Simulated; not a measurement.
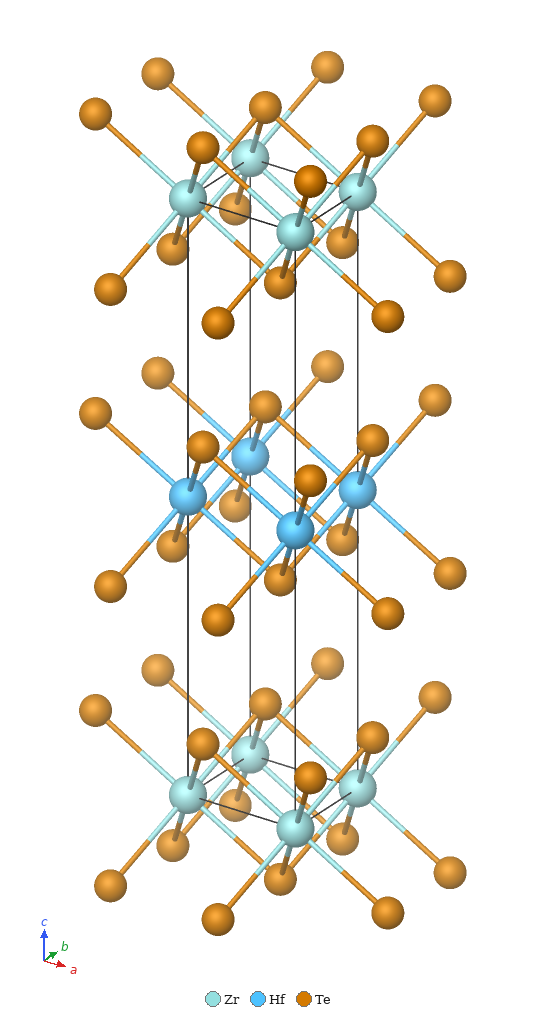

Ball-and-stick drawing of the structure, looking slightly off an axis. Thin lines show the conventional unit cell, with boundary atoms drawn in all their periodic places. The bonded neighbours beyond the faces are included.

HfZrTe$_{4}$, space group P-3m1 (No. 164), a = 3.973 Å, b = 3.973 Å, c = 14.252 Å, α = 90.00°, β = 90.00°, γ = 120.00°. Provenance: a structure type filled with these elements by a generator (whether the compound takes this form wasn't checked). Earlier steps of the study, as a rule a relaxation of our own, may have changed the cell and positions, so they can lie some per cent off the listed ones. It went into a calculation with the program.

This one geometry was computed with an electronic-structure code (DFT, plane waves, PAW) at three levels of theory: r2SCAN, PBE and LDA.

Which level gives the highest pressure at this volume, and what does that say about its equilibrium volume?

Highest: r2SCAN (-0.1 GPa) and PBE (0.0 GPa), which points to the largest equilibrium volume. Lowest, with the smallest volume: LDA (-4.2 GPa). Levels within 0.5 GPa of each other can't be told apart.

How does the band gap change with the level of theory?

All levels give a metal.

Collect the results in a table.

| level | cutoff (eV) | k-mesh of the run's cell | gap (eV) | pressure (GPa) |
| --- | --- | --- | --- | --- |
| r2SCAN | 500 | 12×12×4 | metal | -0.1 |
| PBE | 420 | 12×12×4 | metal | 0.0 |
| LDA | 420 | 12×12×4 | metal | -4.2 |

Gaps are taken on the k-mesh, the band path or extra points of each run.

Wall times with 6 atoms in the input: PBE single point, 90 s; LDA single point, 90 s; r2SCAN single point, 2.7 min. They ran on 4 threads of Arm Neoverse N1. Launch command: `dft run input.yaml --threads 4 --pin off --max-ram 8192MiB --backend cpu --events-out ev --progress --plain --runs-dir out`. This isn't a like-for-like benchmark. The hosts were shared, and the program was a development build.
